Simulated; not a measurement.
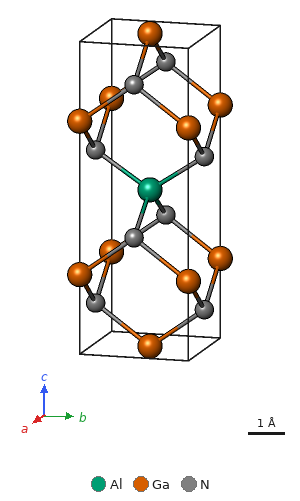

Normal modes of a crystal of AlGa3N4 (a generated structure), space group P-4m2 (No. 115), at the zone centre. Style: ball-and-stick. Shown: the cell of the calculation, slightly off an axis.

Computed with DFT PBE, scalar-relativistic, plane waves, PAW.

Input
```yaml
crystal:
  lattice:
    - [3.1927503374, 0.0, 0.0]
    - [0.0, 3.1927503374, 0.0]
    - [0.0, 0.0, 9.0082970841]
  atoms:
    - { symbol: Al, position: [0.5, 0.5, 0.5] }
    - { symbol: Ga, position: [0.0, 0.0, 0.7454788912] }
    - { symbol: Ga, position: [0.0, 0.0, 0.2545211088] }
    - { symbol: Ga, position: [0.5, 0.5, 0.0] }
    - { symbol: "N", position: [0.5, 0.0, 0.6169933434] }
    - { symbol: "N", position: [0.0, 0.5, 0.3830066566] }
    - { symbol: "N", position: [0.5, 0.0, 0.127117033] }
    - { symbol: "N", position: [0.0, 0.5, 0.872882967] }
basis:
  ecutwfc: 420
kpoints:
  mp_grid: { grid: [8, 8, 4] }
hamiltonian:
  xc: pbe
scf:
  occupations: { method: fixed }
output:
  eigenvalues: true
phonons:
  method: dfpt
  dielectric: true
  rigid_motions: translations
  eigenvectors: true
  qmesh: [2, 2, 1]
  temperatures: { t_max: 1000, t_step: 100 }
  qpath:
    path:
      - [[0.0, 0.0, 0.0], [0.0, 0.5, 0.0], [0.5, 0.5, 0.0], [0.0, 0.0, 0.0], [0.0, 0.0, 0.5], [0.0, 0.5, 0.5], [0.5, 0.5, 0.5], [0.0, 0.0, 0.5]]
      - [[0.0, 0.5, 0.0], [0.0, 0.5, 0.5]]
      - [[0.5, 0.5, 0.0], [0.5, 0.5, 0.5]]
    npoints: 8
```

Launched with:
```bash
dft run input.yaml --threads 1 --pin off --max-ram 2560MiB --backend cpu --events-out ev --progress --plain --runs-dir out
```

Frequencies are those without the non-analytic (LO–TO) term.

Give the spectrum at this point.

The calculation's cell holds 8 atoms, so there are 21 optical modes, in 14 levels. The optical modes span 7E + 3A₁ + 4B₂. No level is unstable.

```csv
level,symmetry,frequency (cm⁻¹),activity
1,E,147,infrared- and Raman-active
2,E,161,infrared- and Raman-active
3,A₁,223,Raman-active
4,E,242,infrared- and Raman-active
5,B₂,261,infrared- and Raman-active
6,B₂,399,infrared- and Raman-active
7,E,530,infrared- and Raman-active
8,B₂,549,infrared- and Raman-active
9,E,553,infrared- and Raman-active
10,E,574,infrared- and Raman-active
11,E,640,infrared- and Raman-active
12,A₁,659,Raman-active
13,A₁,691,Raman-active
14,B₂,733,infrared- and Raman-active
```

The modes drawn as arrows (one member of each degenerate set), 6 of the levels:

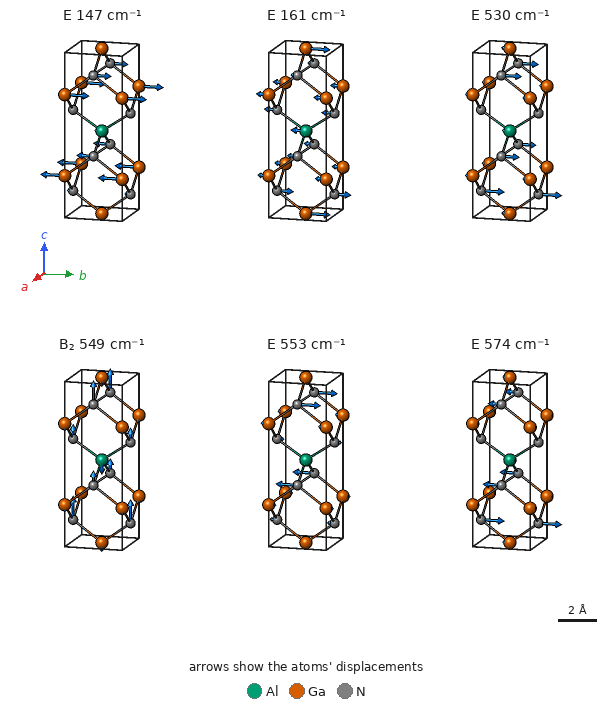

A run of the PBE phonon calculation behind this took 40 min of wall time on one thread of Intel Xeon Platinum 8259CL (Skylake/Cascade Lake), with a peak memory of 2 GiB. The host was shared, so the time is rough. The program was a development build.
